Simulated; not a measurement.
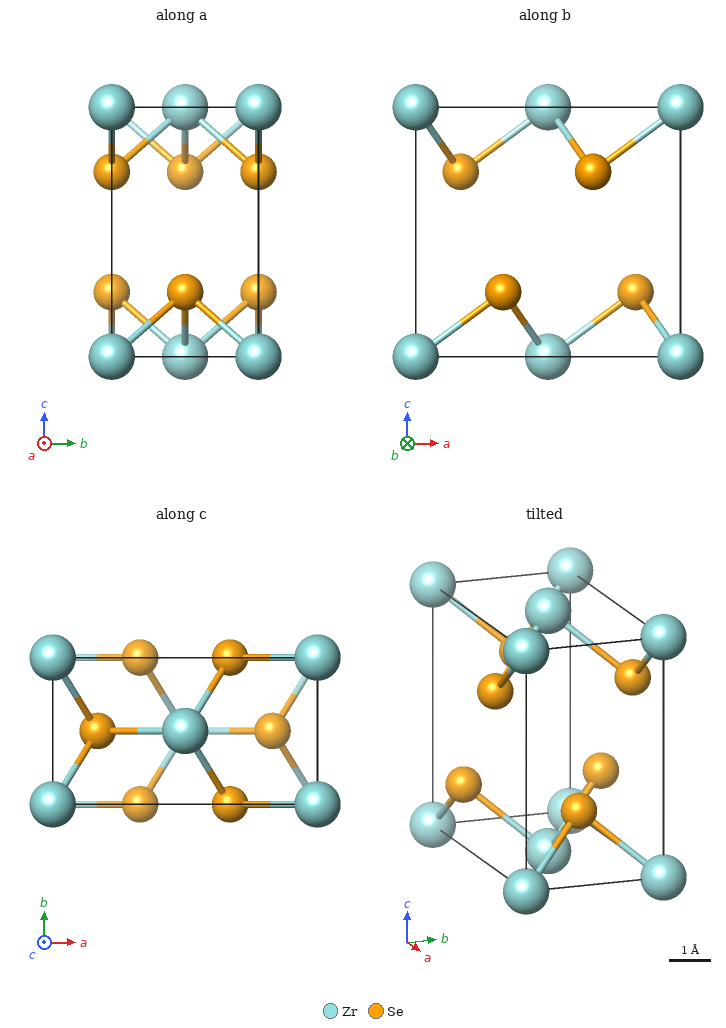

Shown here is a ball-and-stick view of the crystal, taken along the a axis, along the b axis, along the c axis and slightly off an axis. One conventional unit cell is outlined, and atoms on its boundary appear in each equivalent place.

Lattice parameters: a = 6.5612 Å, b = 3.6366 Å, c = 6.1801 Å, α = 90.000°, β = 90.000°, γ = 90.000°.

> Transcribe the picture into a CIF in P1 with every atom of the cell, with free fractional coordinates to two decimals.

```cif
data_structure
_symmetry_space_group_name_H-M 'P 1'
_symmetry_Int_Tables_number 1
_cell_length_a 6.5612
_cell_length_b 3.6366
_cell_length_c 6.1801
_cell_angle_alpha 90.000
_cell_angle_beta 90.000
_cell_angle_gamma 90.000
_cell_volume 147.46
loop_
_atom_site_label
_atom_site_type_symbol
_atom_site_fract_x
_atom_site_fract_y
_atom_site_fract_z
_atom_site_occupancy
Zr1 Zr 0.00 0.00 0.00 1
Se1 Se 0.33 0.00 0.26 1
Se2 Se 0.17 0.50 0.74 1
Zr2 Zr 0.50 0.50 0.00 1
Se3 Se 0.83 0.50 0.26 1
Se4 Se 0.67 0.00 0.74 1
```

The structure was taken from a structure type filled with these elements by a generator (whether the compound takes this form wasn't checked). The cell was then strained or its atoms displaced on purpose. An electronic-structure calculation with the program was run on it.

The HSE06 single point behind this (3 atoms in its input) took 75 s of wall time on 4 threads of Arm Neoverse V2, with a peak memory of 2.6 GiB. Command: `dft run input.yaml --threads 4 --pin off --max-ram 4608MiB --backend cpu --events-out ev --progress --plain --runs-dir out`. The host was shared with other jobs. The program was a development build.
